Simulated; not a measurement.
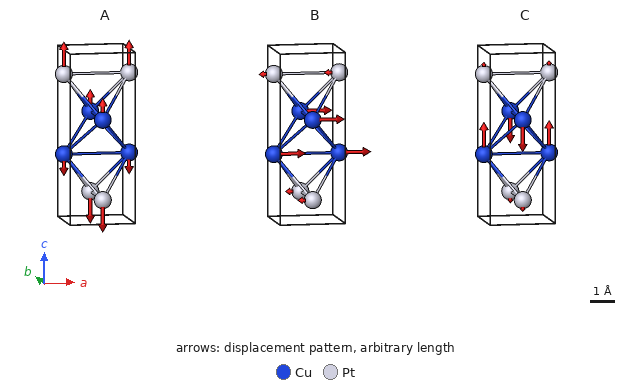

Modes of solid CuPt (a generated structure), space group P4/nmm (No. 129), at the zone centre (one member of each degenerate set). Displacements are drawn as red arrows; their common scale and sign are arbitrary. The picture is a ball-and-stick view of the cell of the calculation, seen slightly off an axis.

Computed with DFT PBE, scalar-relativistic, plane waves, PAW.

The frequencies depend somewhat on the k-mesh and the smearing.

> Give the symmetry species and the selection rules of each.

A is A₁g, Raman-active by symmetry (139 cm⁻¹). B is E_u, infrared-active by symmetry (116 cm⁻¹). C is A₁g, Raman-active by symmetry (228 cm⁻¹). The crystal has a centre of inversion, so no mode is both. In a metal the free carriers screen the infrared response.

The PBE phonon run behind this took 21 min (wall time) on one thread of Arm Neoverse V1, with a peak memory of 2.2 GiB. The host was shared with other jobs. The program was a development build.
